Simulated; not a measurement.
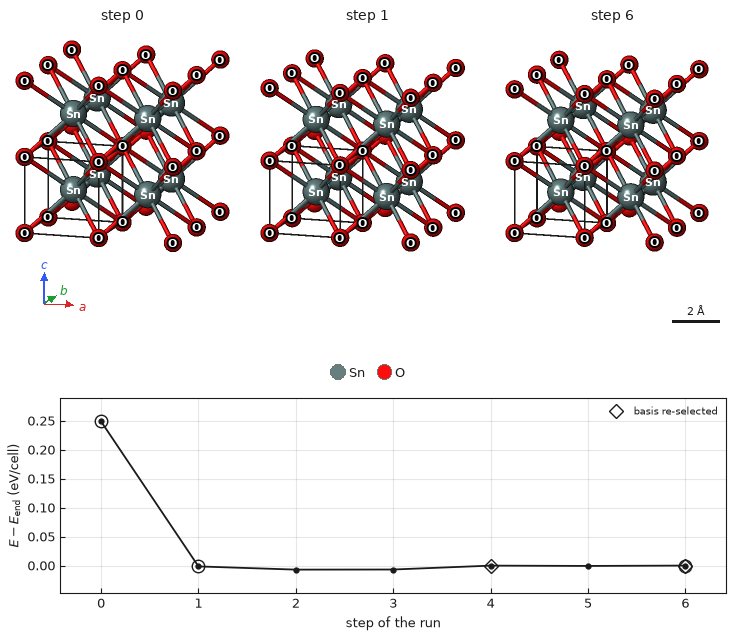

Frames of a relaxation of a crystal of SnO (a generated structure, set up in Pm-3m) (coarse preliminary run), marked on the history of the run. Style: ball-and-stick. Shown: the cell of the calculation, repeated 2 × 2 × 2 with one cell outlined, slightly off an axis.

Level of theory: DFT PBE, scalar-relativistic, plane waves, PAW. Set-up: plane-wave cutoff 420 eV; k-point mesh 6 × 6 × 6; occupations gaussian; smearing width 0.1 eV; no spin polarisation; cell and atoms relaxed; force threshold 0.04 eV/Å; at most 70 steps.

> What happens along the run?

The energy falls by 0.249 eV per cell of the calculation in 4 accepted moves (6 points after the start). All forces vanish by symmetry, so only the cell relaxes. The pressure goes from −11.60 to −0.01 GPa. The SCF was repeated twice at an unchanged geometry on a basis and grid sized afresh for the cell, which shifted the energy by 6.7 meV per cell of the calculation at most. The atoms keep their places relative to the cell (all moves are under 0.005 Å). The volume changes by −15.9 %, with a = b = c 3.322 → 3.135 Å (−5.6 %). Some distances before and after: O–Sn 2.877 → 2.715 Å. The space group stays Pm-3m (No. 221). Cost: 5 s on 1 thread of Arm Neoverse V2 (shared host), peak memory 0.28 GiB. Energy changes below include the shifts from bases selected anew. From step 0 to 1: volume −13.9 %, energy −0.250 eV per cell of the calculation. From step 1 to 6: volume −2.3 %, energy +1.4 meV per cell of the calculation.

```json
{"step": "0", "E − E(0), meV/atom": "0.00", "pressure, GPa": "-11.60", "volume, Å³/atom": "18.330", "note": ""}
{"step": "1", "E − E(0), meV/atom": "-125.14", "pressure, GPa": "-1.87", "volume, Å³/atom": "15.777", "note": ""}
{"step": "2", "E − E(0), meV/atom": "-127.90", "pressure, GPa": "0.66", "volume, Å³/atom": "15.368", "note": ""}
{"step": "3", "E − E(0), meV/atom": "-127.82", "pressure, GPa": "-0.02", "volume, Å³/atom": "15.473", "note": ""}
{"step": "4", "E − E(0), meV/atom": "-124.45", "pressure, GPa": "-0.43", "volume, Å³/atom": "15.473", "note": "same geometry, new basis"}
{"step": "5", "E − E(0), meV/atom": "-124.73", "pressure, GPa": "0.01", "volume, Å³/atom": "15.407", "note": ""}
{"step": "6", "E − E(0), meV/atom": "-124.42", "pressure, GPa": "-0.01", "volume, Å³/atom": "15.407", "note": "same geometry, new basis"}
```
